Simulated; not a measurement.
# AlGaO3: what the fields show

Input file:

```
crystal:
  lattice:
    - [2.4667299349, 1.4241671919, 4.4457947352]
    - [-2.4667299349, 1.4241671919, 4.4457947352]
    - [0.0, -2.8483343838, 4.4457947352]
  atoms:
    - { symbol: Al, position: [0.3505267743, 0.3505267743, 0.3505267743] }
    - { symbol: Al, position: [0.8505267743, 0.8505267743, 0.8505267743] }
    - { symbol: Ga, position: [0.1411272099, 0.1411272099, 0.1411272099] }
    - { symbol: Ga, position: [0.6411272099, 0.6411272099, 0.6411272099] }
    - { symbol: O, position: [0.233467442, 0.566511849, 0.9583667248] }
    - { symbol: O, position: [0.566511849, 0.9583667248, 0.233467442] }
    - { symbol: O, position: [0.9583667248, 0.233467442, 0.566511849] }
    - { symbol: O, position: [0.733467442, 0.4583667248, 0.066511849] }
    - { symbol: O, position: [0.4583667248, 0.066511849, 0.733467442] }
    - { symbol: O, position: [0.066511849, 0.733467442, 0.4583667248] }
basis:
  ecutwfc: 420
kpoints:
  mp_grid: { grid: [6, 6, 6] }
hamiltonian:
  xc: pbe
scf:
  occupations: { method: gaussian, width: 0.02 }
output:
  forces: true
  stress: true
  eigenvalues: true
  write_density: true
  write_potential: true
  elf: true
  volumetric_format: npy
relax:
  adjacent_minimum: "off"
  f_tol: 0.01
  max_steps: 80
  cell: { stress_tol: 0.05 }
```

Launched as:

```sh
dft run input.yaml --threads 1 --pin off --max-ram 2560MiB --backend cpu --events-out ev --progress --plain --runs-dir out
```

Below, planes, directions and counts refer to the conventional cell (a = 4.93 Å, b = 4.93 Å, c = 13.34 Å, α = 90.00°, β = 90.00°, γ = 120.00°).

The fields are those of the relaxed geometry.

Space group R3c; a structure generated by program, which may or may not match a known phase.

All numbers below come from DFT PBE, scalar-relativistic, plane waves, PAW.

Core electrons are frozen (PAW), and the valence fields are smoothed inside the atomic spheres.

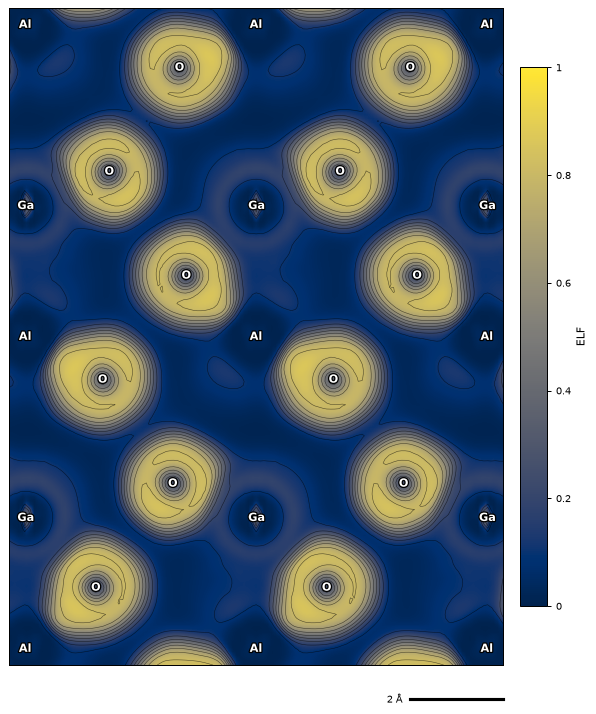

Figure 1. Electron localisation function on the (100) plane of the conventional cell.

Describe what can be read from this map.

Answer. Atoms in the plane: Al, Ga and O. Al–O (1.89 Å): the ELF peaks at about 0.85 in the valence shell of O, 0.7 Å from its nucleus, and is about 0.80 at the midpoint. Ga–O (1.93 Å): the ELF peaks at about 0.80 in the valence shell of O, 0.6 Å from its nucleus, and is about 0.35 at the midpoint. Al–O (1.99 Å): the ELF peaks at about 0.85 in the valence shell of O, 0.7 Å from its nucleus, and is about 0.75 at the midpoint. Ga–O (2.12 Å): the ELF peaks at about 0.85 in the valence shell of O, 0.6 Å from its nucleus, and is about 0.25 at the midpoint; no localised pair shows between them.

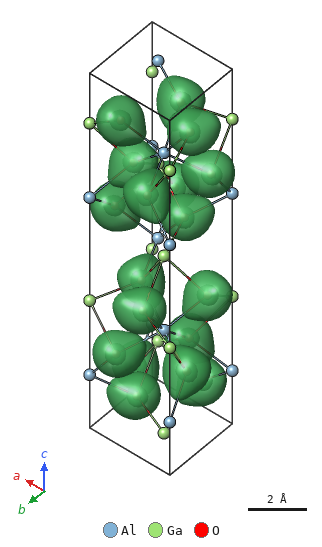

Figure 2. Isosurface of the electron localisation function at 0.7 (green), seen at an oblique angle. Only the valence region is drawn (cores and ρ < 0.01 e/Å³ removed). Sticks mark near contacts.

Where are the electrons localised?

Answer. At this value the surface marks out 18 regions on O in which the atom's valence shell and bonds are merged, counted in one cell of 30 atoms. Regions shared between cells count once.

Metal or insulator at this level of theory?

Answer. It is gapped, with a Kohn–Sham gap of 3.7 eV at the computed k-points (the band edges may lie off the mesh, which would make the gap smaller).

Timing: the PBE cell relaxation behind this (10 atoms in its input) took 27 s of wall time on one thread of Intel Xeon Platinum 8259CL (Skylake/Cascade Lake), with a peak memory of 0.46 GiB. The host was shared with other jobs. The program was a development build.
